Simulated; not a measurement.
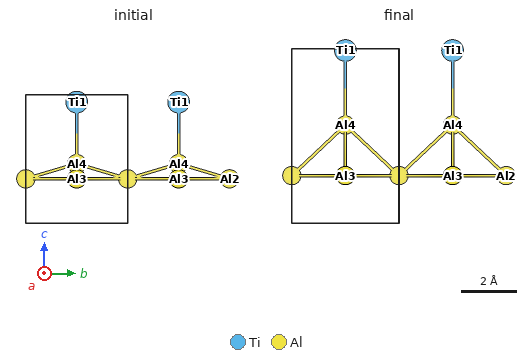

The structure of a crystal of TiAl$_{3}$ (a generated structure, set up in P4mm) (coarse preliminary run) before (left) and after (right) a relaxation, at one scale.

The picture is a ball-and-stick view of the cell of the calculation, repeated 1 × 2 × 1 with one cell outlined, seen along the a axis.

These are results of an electronic-structure code, DFT PBE, scalar-relativistic, plane waves, PAW, not measurements. (plane-wave cutoff 420 eV; k-point mesh 6 × 6 × 4; occupations gaussian; smearing width 0.1 eV; no spin polarisation; cell and atoms relaxed; force threshold 0.04 eV/Å; at most 70 steps)

> What changed between the two?

After 11 accepted moves (13 points after the start) the energy has fallen by 2078 meV per atom. Largest force component: 6.9 eV/Å at the start, 0.021 eV/Å at the end. Pressure: 63.09 GPa at the start and 0.13 GPa at the end. The SCF was repeated twice at an unchanged geometry on a basis and grid sized afresh for the cell, which shifted the energy by 52.5 meV per atom at most. Al4 moves most relative to the cell: 0.63 Å along +c. By element the largest moves are Al 0.63 Å, Ti 0.30 Å. The drawn cell changes as follows: a = b 3.736 → 3.931 Å (+5.2 %), c 4.703 → 6.392 Å (+35.9 %); the volume changes by +50.5 %. Among the contacts that change: Ti1–Al4 2.446 → 3.657 Å, Al2–Al4 1.949 → 2.701 Å, Ti1–Al4 (another image) 2.256 → 2.736 Å, Al2–Al3 2.642 → 2.780 Å. Bonds break: Ti1–Al4 (2.45 → 3.66 Å). Bond angles that change, for instance: Al2–Al4–Al2 146.8° → 93.4°, Ti1–Al4–Al2 106.6° → 133.3°, Al2–Al4–Al3 85.3° → 61.9°. The space group stays P4mm (No. 99).

The PBE cell relaxation behind this (4 atoms in its input) took 80 s of wall time on one thread of Intel Xeon at 2.7 GHz, with a peak memory of 0.38 GiB. The command was `dft run input.yaml --threads 1 --pin off --max-ram 2560MiB --backend cpu --events-out ev --progress --plain --runs-dir out`. The host was shared, and the program was a development build.
